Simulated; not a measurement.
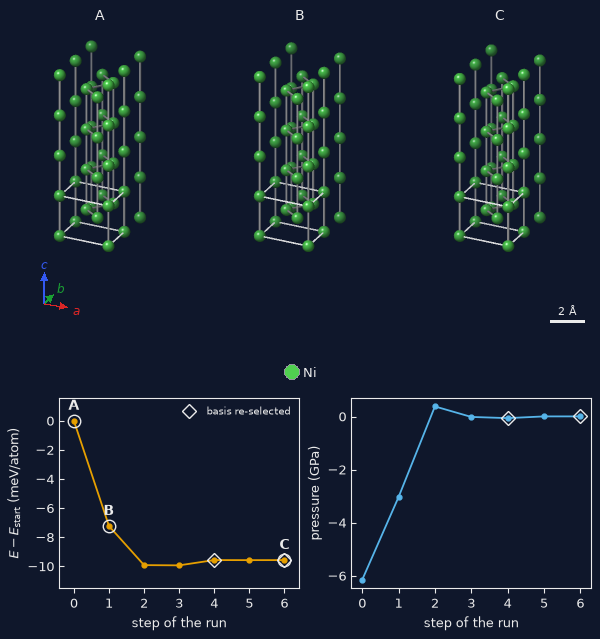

Frames of a relaxation of solid Ni (a generated structure, set up in P6/mmm), marked on the history of the run. Style: ball-and-stick. Shown: the cell of the calculation, repeated 1 × 2 × 4 with one cell outlined, slightly off an axis.

Phase: omega (AlB2-type).

The calculation used DFT, r2SCAN, plane waves (500 eV) with PAW, scalar-relativistic. Settings: plane-wave cutoff 500 eV; k-point mesh 9 × 9 × 13; occupations fermi dirac; smearing width 0.1 eV; no spin polarisation; cell and atoms relaxed; force threshold 0.01 eV/Å; at most 60 steps.

> Describe the path.

No atom moves by more than 0.005 Å relative to the cell. The drawn cell changes as follows: a = b 3.954 → 3.939 Å (−0.4 %), c 2.424 → 2.367 Å (−2.4 %); the volume changes by −3.1 %. Near-neighbour distances that change, for instance: Ni–Ni 2.424 → 2.367 Å, Ni–Ni 2.283 → 2.274 Å. The space group stays P6/mmm (No. 191). Over 4 accepted moves (6 points after the start) the energy falls by 9.6 meV per atom. All forces vanish by symmetry, so only the cell relaxes. The pressure goes from −6.15 to 0.01 GPa. At 2 points the geometry stayed and the basis and grid were re-selected for the new cell (energy shift of 0.4 meV per atom at most each time). Cost: 2 min on 1 thread of Intel(R) Xeon(R) Platinum 8259CL CPU @ 2.50GHz (Skylake/Cascade Lake), on a shared host, peak memory 0.65 GiB. Energy changes below include the shifts from bases selected anew. From step 0 to 1: volume −1.6 %, energy −7.2 meV per atom. From step 1 to 6: volume −1.5 %, energy −2.3 meV per atom.

```
step  E − E(0), meV/atom  pressure, GPa  volume, Å³/atom                      note
   0                0.00          -6.15           10.940                          
   1               -7.23          -3.03           10.762                          
   2               -9.91           0.38           10.586                          
   3               -9.93          -0.01           10.606                          
   4               -9.57          -0.06           10.606  same geometry, new basis
   5               -9.57           0.01           10.603                          
   6               -9.57           0.01           10.603  same geometry, new basis
```
